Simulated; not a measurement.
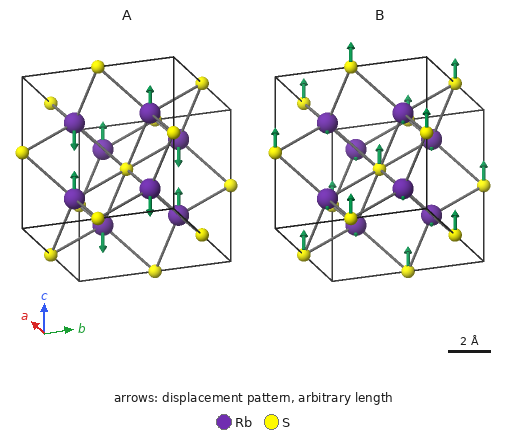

Modes of crystalline Rb2S (a generated structure), space group Fm-3m (No. 225), at the zone centre (one member of each degenerate set). The green arrows are the displacements of the atoms (eigenvector over the root of the mass), of arbitrary overall length and sign. Style: ball-and-stick. Shown: the conventional cell (4 times the calculation's cell), from a free direction. Lengths and directions refer to the drawn axes.

Method: DFT PBE, scalar-relativistic, plane waves, PAW.

Frequencies are those without the non-analytic (LO–TO) term.

**Which are infrared-active and which Raman-active?**

A is T₂g, Raman-active by symmetry (79 cm⁻¹). B is T₁u, infrared-active by symmetry (134 cm⁻¹). The crystal has a centre of inversion, so no mode is both.

Run time: the PBE phonon run behind this needed 1.7 min of wall time on one thread of Arm Neoverse V2, with a peak memory of 0.71 GiB. The host was shared with other jobs. The program was a development build.
